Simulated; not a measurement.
Consider Ni.

```
Ni
1.0
     0.00069    0.00069    2.48769
    -3.14659   -3.14659   -0.00252
     6.03766   -6.03766    0.00000
Ni
8
Direct
  0.00000 0.50000 0.00000
  0.50000 0.50000 0.50000
  0.00000 0.00000 0.50000
  0.50000 0.00000 0.00000
  0.25000 0.75000 0.25008
  0.75000 0.75000 0.75008
  0.25000 0.25000 0.75008
  0.75000 0.25000 0.25008
```

Space group Fddd (the run itself found C2/c); set up as Ni, beta-Sn type; a generated structure, not necessarily the stable one; changed on purpose from its base cell (volume × 1.12); computed pressure about −19 GPa in this cell; computed without spin polarisation.

These are results of DFT, r2SCAN, plane waves (500 eV) with PAW, scalar-relativistic, not measurements.

What can the converged valence pseudo-density and electron localisation function tell about the bonding?

Ni–Ni (2.49 Å): ρ at the midpoint is about 0.3 e/Å³; the ELF is about 0.25 at the midpoint: no localised pair shows between them.
Ni–Ni (2.55 Å): ρ at the midpoint is about 0.31 e/Å³; the ELF is about 0.25 at the midpoint; no localised pair shows between them.

Does the calculation give a band gap?

It is gapless in this calculation (a metal or semimetal).

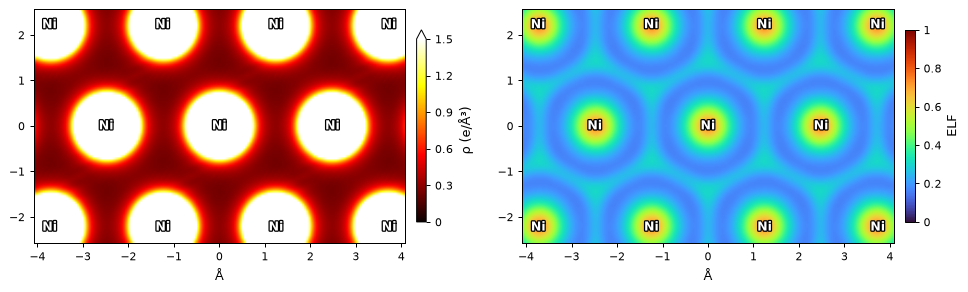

Computed valence pseudo-density and electron localisation function on the (001) plane of the conventional cell, in this order. 

In a PAW calculation such maps are meaningful between the atoms, not at the nuclei.

Run time: the r2SCAN equation of state behind this (2 atoms in its input) took 3 min on one thread of Intel Xeon Platinum 8259CL (Skylake/Cascade Lake). Command: `dft run input.yaml --threads 1 --pin off --max-ram 3584MiB --backend cpu --events-out ev --progress --plain --runs-dir out`. The host was shared with other jobs. The program was a development build.
